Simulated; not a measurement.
## TiAl3: density-of-states calculation

System: TiAl3 (P1, 20 atoms in the cell).
Method: DFT PBE, scalar-relativistic, plane waves, PAW, no spin polarisation.

The structure was made by swapping elements on the sites of another compound; it need not be a known phase. It belongs to a series of runs on one base structure; here: Al and Ti exchanged on 4 pairs of sites drawn at random in a supercell of the crystal, relaxed. Figures and captions count atoms from 1; the log counts them from 0 in places.

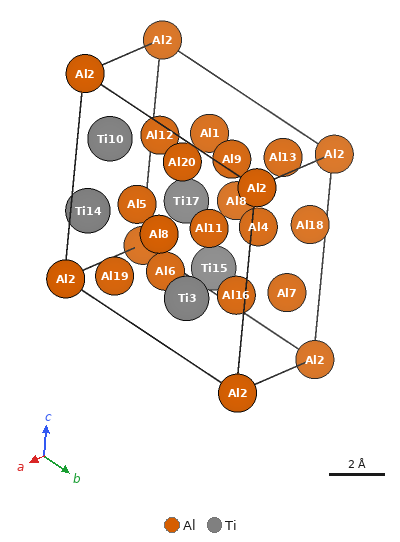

Fig. 1: The input geometry (spheres-only view of the cell of the calculation, seen slightly off an axis; atoms are numbered from 1 in the order of the input). An atom can appear more than once, as a periodic image.

## Input
```yaml
crystal:
  lattice:
    - [-6.195526, -2.00796, -3.897707]
    - [2.095486, -6.117359, 3.899465]
    - [-2.096571, 6.116203, 3.898229]
  atoms:
    - { symbol: Al, position: [0.1893731525, 0.3910274207, 0.7912356842] }
    - { symbol: Al, position: [0.0014016839, 0.0086527172, 0.0023573998] }
    - { symbol: Ti, position: [0.8035143277, 0.6004168464, 0.2043542072] }
    - { symbol: Al, position: [0.4062442168, 0.794739132, 0.5957332403] }
    - { symbol: Al, position: [0.5993997346, 0.1976920308, 0.4049452867] }
    - { symbol: Al, position: [0.4064064029, 0.3094508976, 0.1096978886] }
    - { symbol: Al, position: [0.1900222383, 0.897633264, 0.2974633107] }
    - { symbol: Al, position: [0.0007788597, 0.4967120051, 0.4911711089] }
    - { symbol: Al, position: [0.5993637314, 0.6927550095, 0.9001819775] }
    - { symbol: Ti, position: [0.8029181858, 0.0978733766, 0.7021012118] }
    - { symbol: Al, position: [0.7020666662, 0.6462337682, 0.5538530568] }
    - { symbol: Al, position: [0.4989192338, 0.2457007636, 0.7517843638] }
    - { symbol: Al, position: [0.3005024636, 0.8514184781, 0.9480328335] }
    - { symbol: Ti, position: [0.8911557598, 0.0500445916, 0.3392932151] }
    - { symbol: Ti, position: [0.1054917962, 0.4498157834, 0.1545056123] }
    - { symbol: Al, position: [0.503907742, 0.7491145957, 0.2533805016] }
    - { symbol: Ti, position: [0.3013364636, 0.3450135008, 0.4544413438] }
    - { symbol: Al, position: [0.0924681507, 0.9501130873, 0.6421489761] }
    - { symbol: Al, position: [0.7048931663, 0.1544217846, 0.0490740153] }
    - { symbol: Al, position: [0.9023005806, 0.5462206757, 0.8545669897] }
basis:
  ecutwfc: 420
kpoints:
  mp_grid: { grid: [5, 6, 6] }
hamiltonian:
  xc: pbe
scf:
  occupations: { method: gaussian, width: 0.1 }
  n_extra_bands: 10
output:
  forces: true
  stress: true
  eigenvalues: true
  populations: true
  dos:
    method: { smearing: { sigma: 0.1, scheme: gaussian } }
    projected: true
    de: 0.02
  write_density: true
  write_potential: true
  elf: true
  volumetric_format: npy
```

Machine: 4 threads of Arm Neoverse V2, 24 GiB of memory available, shared host.

Command:
```bash
dft run input.yaml --threads 4 --pin off --max-ram 9216MiB --backend cpu --events-out ev --progress --plain --runs-dir out
```

## What the program printed
```
scf.n_extra_bands = 10 over 53 filled bands (N_el = 105.0): the run solves 63 bands
Engine: dft, aarch64-unknown-linux-gnu
Pseudopotentials: kind: paw
Pseudopotential: Al, paw, valence charge 3, recommended cutoff 420 eV (normal), Al.paw
Pseudopotential: Ti, paw, valence charge 12, recommended cutoff 420 eV (normal), Ti.paw
Functional definition: PBE
  parameter kappa = 0.804
  parameter beta = 0.06672455060314922
  exchange = pbe_x(kappa = kappa, mu = beta*pi^2/3)
  correlation = pbe_c(beta = beta)
Crystal: 20 atoms, lattice volume = 328.360 Å³
Basis set: ecut = 420 eV, 6425 PW (Γ), exchange–correlation on 108×108×108 points (8 copies of the dense FFT grid, shifted against one another)
Bands: 63, of which v1, the nominal top of the filled ones, is band 53 counted from 1 (52 counted from 0)
Symmetry: 1 space group operations
Space group: P1 (ITA 1), of the structure as read, at distance tolerance 6.9e-5 Å
k-points: 92 of 180 (time reversal used)
Non-local potential: Al, projectors of the file, l = 0: 2, l = 1: 2, l = 2: 1
Non-local potential: Ti, projectors of the file, l = 0: 3, l = 1: 2, l = 2: 3, l = 3: 1
PAW form: soft (Blöchl's): semilocal exchange-correlation on the pseudo side does not see the compensation charge
PAW one-centre angular grid: Al, 110 points (default); XC on 64 Gauss nodes
PAW one-centre angular grid: Ti, 590 points (default); XC on 64 Gauss nodes
Initial density: superposition of atomic densities (neutral atoms: chi_scale 0, normalization atom), corrected by the library's trained network
Initial wavefunctions: pseudopotential atomic-orbital guess
Functional: x = pbe(κ = 0.804, μ = 0.2195149727645171), c = pbe(β = 0.06672455060314922)
SCF iter   1: F=—  HF=-20565.118915 eV  |F-HF|=—  |Δ(HF+E_count)|=         —  Δρ=3.65e-3  dr2=4.92e-2  ethr=1.77e-3  ⟨swp⟩=6.1  Hψ=26003  notcnv=0
preconditioner: auto → Kerker (q_TF=auto, 2.256 Å⁻¹)  [metal: Δε(μ)=0.002 eV  Ē_g=4.312 eV  σ=0.100 eV  W_gap=0.01  n_scr=70 (ndim 8)  ℏωp=16.5 eV  f_vac=0.000  D(μ)=14.04/eV (n_scr^D=122)]
SCF iter   2: F=—  HF=-20565.118137 eV  |F-HF|=—  |Δ(HF+E_count)|=   7.77e-4  Δρ=1.83e-3  dr2=1.28e-2  ethr=4.69e-5  ⟨swp⟩=2.0  Hψ=7164  notcnv=0
SCF iter   3: F=—  HF=-20565.117050 eV  |F-HF|=—  |Δ(HF+E_count)|=   1.09e-3  Δρ=4.08e-4  dr2=5.93e-4  ethr=1.22e-5  ⟨swp⟩=2.0  Hψ=7035  notcnv=0
SCF iter   4: F=—  HF=-20565.116988 eV  |F-HF|=—  |Δ(HF+E_count)|=   6.19e-5  Δρ=1.03e-4  dr2=5.02e-5  ethr=5.65e-7  ⟨swp⟩=2.0  Hψ=7927  notcnv=0
SCF iter   5: F=—  HF=-20565.117005 eV  |F-HF|=—  |Δ(HF+E_count)|=   1.70e-5  Δρ=2.66e-5  dr2=2.57e-6  ethr=4.78e-8  ⟨swp⟩=2.9  Hψ=11030  notcnv=0
SCF iter   6: F=—  HF=-20565.117005 eV  |F-HF|=—  |Δ(HF+E_count)|=   5.68e-8  Δρ=7.64e-6  dr2=2.07e-7  ethr=2.45e-9  ⟨swp⟩=2.1  Hψ=7263  notcnv=0
SCF iter   7: F=-20565.117005 eV  HF=-20565.117005 eV  |F-HF|=6.44e-9  |Δ(HF+E_count)|=   2.08e-8  Δρ=1.55e-6  dr2=1.01e-8  ethr=9.52e-11  ⟨swp⟩=15.5  Hψ=37614  notcnv=0
SCF 1 converged in 7 iterations: F = -20565.117005 eV  dr2 = 1.01e-8
  greatest PAW one-centre occupation: 0.999 electrons in one spin orbital (limit 2), on the Ti atom at site 14 (counted from 0), in its partial waves of l = 0
SCF converged after 7 iterations
Free energy (F): -20565.117005 eV
Harris-Foulkes:  -20565.117005 eV  (|F-HF|=6.44e-9)
Internal energy: -20565.046892 eV  (E = F + TS)
E sigma→0 (E₀):  -20565.081949 eV
Entropy (-TS):   -0.070113 eV (-3.506 meV/atom)
Fermi energy:    9.342059 eV
--- Per-component energies (eV) ---
  E_band       = -795.349975
  E_kinetic    = 1708.792208
  E_local      = -6827.309183  (includes V_loc(G=0)·N_el)
  E_nonlocal   = 198.501749
  E_hartree    = 3042.258931
  E_xc         = -1085.750156
  E_vxc        = -1047.280890  (∫ρ·V_xc dr)
  E_paw        = -12250.871826  (= ΣΔE_a)
  E_vpaw       = -912.572617  (= ΣTr[D̂ρ^β])
  E_aug_tail   = 0.000574  (compensation charges beyond the density's cutoff)
  E_ewald      = -5350.669190
  E_smearing   = -0.070113  (= −TS)
  E_closure    = -0.000000  (closes the sum)
  Σ components = -20565.117005   (vs F -20565.117005, Δ=0.00e0)
--- Forces (eV/Å), atoms counted from 1 ---
  atom   1  Al    -0.01839265    -0.03591631    -0.00549798
  atom   2  Al     0.00523161     0.02499282    -0.01865499
  atom   3  Ti     0.01602176    -0.00114391    -0.02844257
  atom   4  Al    -0.00093532    -0.00407465     0.02828095
  atom   5  Al     0.01512697     0.00129727    -0.00350178
  atom   6  Al    -0.00699997     0.00249426    -0.02390108
  atom   7  Al    -0.01028944    -0.00690897    -0.01201930
  atom   8  Al    -0.00445477    -0.00300082     0.02903046
  atom   9  Al     0.01958303    -0.00538693    -0.00174329
  atom  10  Ti     0.00905266    -0.01253976    -0.00694691
  atom  11  Al    -0.01629153     0.01877760     0.01034239
  atom  12  Al     0.01030943     0.02562756     0.00671046
  atom  13  Al    -0.00841865     0.00785642    -0.00439327
  atom  14  Ti     0.01281448    -0.00830609     0.01124345
  atom  15  Ti     0.01417379    -0.02427283    -0.00253228
  atom  16  Al     0.02863757    -0.00884867     0.00533390
  atom  17  Ti    -0.01135284     0.01921893     0.01764536
  atom  18  Al    -0.05304256     0.00486545    -0.01861680
  atom  19  Al     0.00804127     0.01336313     0.01048026
  atom  20  Al    -0.00882883    -0.00809986     0.00718291
  max |Σ_I F_I| component: 1.40e-5 eV/Å
--- Stress (GPa, compression-positive) ---
       -0.000133      -0.025040       0.018600
       -0.025041       0.014169      -0.005396
        0.018600      -0.005396      -0.044789
  P = ⅓ Tr σ = -0.0103 GPa (-0.103 kbar)
--- Band table (eV; the first three rows and the last of 92) ---
  k-point 0: bands = ["-47.2486", "-47.2156", "-47.2146", "-47.1953", "-47.1746", "-23.6196", "-23.6183", "-23.6152", "-23.5951", "-23.5685", "-23.5611", "-23.5564", "-23.5358", "-23.5306", "-23.4521", "-23.4373", "-23.4118", "-23.3740", "-23.3576", "-23.3080", "-0.8357", "2.1048", "2.3923", "2.4464", "2.6978", "2.8356", "2.9490", "3.0037", "3.0518", "3.6880", "4.2188", "4.3875", "4.4386", "5.3504", "6.2251", "6.2844", "6.4252", "7.5590", "7.7915", "7.9412", "8.0185", "8.1520", "8.1901", "8.2276", "8.3895", "8.4595", "8.6398", "8.8516", "8.9177", "9.0549", "9.2646", "9.3197", "9.4261", "9.4728", "9.5491", "9.7236", "10.1342", "10.2753", "10.4464", "10.4708", "10.6122", "10.7998", "10.8969"]
  k-point 1: bands = ["-47.2481", "-47.2203", "-47.2104", "-47.1950", "-47.1750", "-23.6211", "-23.6176", "-23.6143", "-23.5930", "-23.5680", "-23.5617", "-23.5578", "-23.5360", "-23.5316", "-23.4523", "-23.4357", "-23.4115", "-23.3816", "-23.3499", "-23.3095", "-0.7236", "1.7620", "1.9086", "2.3664", "2.4292", "2.7139", "3.0115", "3.3812", "3.6433", "3.8985", "4.1227", "4.7952", "4.8989", "5.3848", "6.0485", "6.3868", "6.7392", "7.0843", "7.3978", "7.5969", "7.8343", "7.9671", "8.0891", "8.3071", "8.3586", "8.4618", "8.5843", "8.7826", "8.8083", "9.0316", "9.1971", "9.3002", "9.4447", "9.5414", "9.6527", "9.9163", "10.0818", "10.2348", "10.2955", "10.4975", "10.5708", "10.6896", "10.8818"]
  k-point 2: bands = ["-47.2470", "-47.2245", "-47.2073", "-47.1943", "-47.1757", "-23.6225", "-23.6168", "-23.6135", "-23.5871", "-23.5686", "-23.5636", "-23.5594", "-23.5364", "-23.5337", "-23.4525", "-23.4323", "-23.4100", "-23.3923", "-23.3391", "-23.3137", "-0.3995", "0.9882", "1.5980", "2.0802", "2.1578", "2.5915", "3.4015", "3.8654", "4.0288", "4.3113", "4.5648", "5.1892", "5.5515", "5.8815", "6.1527", "6.1961", "6.5280", "6.5970", "6.8048", "7.2726", "7.5066", "7.5806", "7.8170", "7.9636", "8.1941", "8.3226", "8.6402", "8.7940", "8.8601", "9.0108", "9.1193", "9.2986", "9.3898", "9.5462", "9.8037", "9.8615", "9.9861", "10.1299", "10.2621", "10.4333", "10.6196", "10.8197", "10.8386"]
  k-point 91: bands = ["-47.2471", "-47.2243", "-47.2068", "-47.1951", "-47.1755", "-23.6219", "-23.6180", "-23.6136", "-23.5870", "-23.5673", "-23.5649", "-23.5585", "-23.5363", "-23.5337", "-23.4534", "-23.4326", "-23.4089", "-23.3927", "-23.3390", "-23.3138", "-0.3988", "1.0582", "1.4557", "1.7158", "2.7163", "2.8761", "3.1434", "3.6280", "4.2419", "4.4241", "4.5877", "4.9945", "5.2967", "5.7525", "6.0281", "6.2463", "6.4086", "6.7212", "7.0372", "7.3853", "7.4790", "7.7838", "7.8480", "8.0483", "8.2365", "8.3038", "8.4665", "8.7018", "8.8945", "8.9992", "9.1032", "9.3087", "9.4047", "9.5040", "9.6560", "9.8549", "10.0072", "10.1922", "10.3398", "10.4583", "10.5398", "10.7364", "10.7696"]
--- Löwdin populations: 20 sites ---
  site symbol       q [e]
     0     Al      3.1472
     1     Al      3.1405
     2     Ti     11.5030
     3     Al      3.1153
     4     Al      3.1095
     5     Al      3.1157
     6     Al      3.1475
     7     Al      3.1409
     8     Al      3.1100
     9     Ti     11.5031
    10     Al      3.1014
    11     Al      3.0867
    12     Al      2.9763
    13     Ti     11.5009
    14     Ti     11.4879
    15     Al      3.1634
    16     Ti     11.4993
    17     Al      3.0665
    18     Al      3.1378
    19     Al      3.0822
  spilling = 0.008235 (of n_electrons = 105.000000)
```

## File populations.tsv
```
# site	symbol	l	j	q
# orbitals = lowdin
# n_electrons = 105.000000
# spilling = 0.008235
0	Al	0_3S	-	0.949816
0	Al	1_3P	-	2.197414
1	Al	0_3S	-	0.929676
1	Al	1_3P	-	2.210826
2	Ti	0_3S	-	1.861555
2	Ti	0_4S	-	0.549126
2	Ti	1_3P	-	5.983399
2	Ti	2_3D	-	3.108912
3	Al	0_3S	-	0.909294
3	Al	1_3P	-	2.206051
4	Al	0_3S	-	0.933743
4	Al	1_3P	-	2.175714
5	Al	0_3S	-	0.908151
5	Al	1_3P	-	2.207552
6	Al	0_3S	-	0.950477
6	Al	1_3P	-	2.196983
7	Al	0_3S	-	0.929711
7	Al	1_3P	-	2.211238
8	Al	0_3S	-	0.934480
8	Al	1_3P	-	2.175516
9	Ti	0_3S	-	1.861336
9	Ti	0_4S	-	0.548697
9	Ti	1_3P	-	5.983377
9	Ti	2_3D	-	3.109699
10	Al	0_3S	-	0.898216
10	Al	1_3P	-	2.203222
11	Al	0_3S	-	0.895703
11	Al	1_3P	-	2.191012
12	Al	0_3S	-	0.935253
12	Al	1_3P	-	2.041063
13	Ti	0_3S	-	1.865528
13	Ti	0_4S	-	0.568170
13	Ti	1_3P	-	5.983442
13	Ti	2_3D	-	3.083736
14	Ti	0_3S	-	1.863700
14	Ti	0_4S	-	0.570042
14	Ti	1_3P	-	5.983694
14	Ti	2_3D	-	3.070460
15	Al	0_3S	-	0.918586
15	Al	1_3P	-	2.244844
16	Ti	0_3S	-	1.864574
16	Ti	0_4S	-	0.557943
16	Ti	1_3P	-	5.984837
16	Ti	2_3D	-	3.091963
17	Al	0_3S	-	0.929253
17	Al	1_3P	-	2.137289
18	Al	0_3S	-	0.909786
18	Al	1_3P	-	2.227991
19	Al	0_3S	-	0.919052
19	Al	1_3P	-	2.163179
```

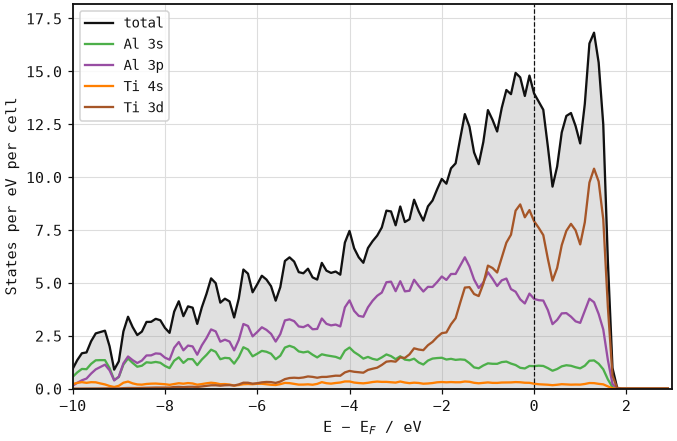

Fig. 2: Density of states (projected on Löwdin-orthogonalised atomic shells), with energies from the Fermi level. There are states at the Fermi level: a metal at this level of theory.

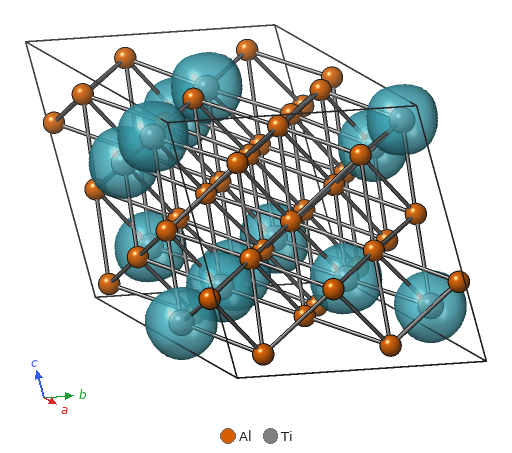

Fig. 3: Isosurface of the valence charge density (pseudo) at 0.3 e/Å³ (cyan), seen slightly off an axis. Sticks mark near contacts. The outline is the cell set on symmetry axes. At this value the density breaks into separate islands; it holds about 45 % of the electrons treated as valence (semicore included). It is pinched off along the Ti–Al (2.75 Å), Al–Al (2.76 Å), Ti–Ti (2.86 Å) and Ti–Al (2.79 Å) contacts. On the grid the lowest density along these lines, outside the cores, is 0.22 e/Å³ (Ti–Al, 2.75 Å), 0.22 e/Å³ (Al–Al, 2.76 Å), 0.22 e/Å³ (Ti–Ti, 2.86 Å) and 0.22 e/Å³ (Ti–Al, 2.79 Å). In a PAW calculation such maps are meaningful between the atoms, not at the nuclei.

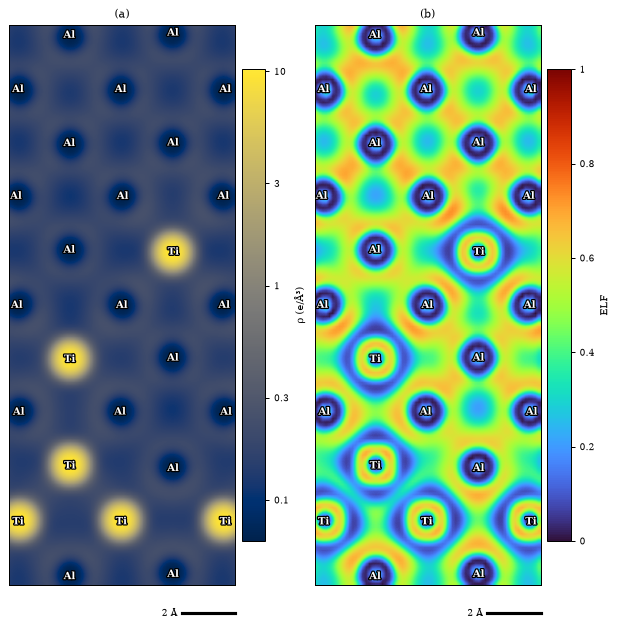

Fig. 4: (a) valence charge density (pseudo); (b) electron localisation function on the (101) plane of the conventional cell. Atoms in the plane: Al and Ti. Ti–Al (2.75 Å): ρ at the midpoint is about 0.22 e/Å³; the ELF is about 0.35 at the midpoint; no localised pair between them. Al–Al (2.76 Å): ρ at the midpoint is about 0.21 e/Å³; the ELF peaks at about 0.65 between the atoms. Ti–Ti (2.86 Å): ρ at the midpoint is about 0.22 e/Å³; the ELF is about 0.35 at the midpoint (no shared electron pair). Ti–Al (2.78 Å): the density is about 0.22 e/Å³ at the midpoint; the ELF is about 0.40 at the midpoint, as expected for nearly free electrons, as in a simple metal. Al–Al (2.80 Å): the density is about 0.21 e/Å³ at the midpoint; the ELF peaks at about 0.65 between the atoms. Away from the nuclei the density in this plane falls to 0.11 e/Å³ at its lowest. The strong features right at Ti lie inside the PAW spheres (semicore, d or f shells) and say nothing about bonding.

## Summary

| quantity | value |
| --- | --- |
| outcome | converged |
| space group (tolerance 0.01 Å) | P1 (1) |
| electrons treated | 105 |
| free energy | −20565.1170 eV |
| Fermi energy | 9.342 eV |
| gap on the k-point mesh | none (metallic) |
| pressure | −0.01 GPa |
| largest force (length of the vector) | 0.056 eV/Å |
| wall time | 71 s (CPU time 4.7 min) |
| peak memory | 1.6 GiB |
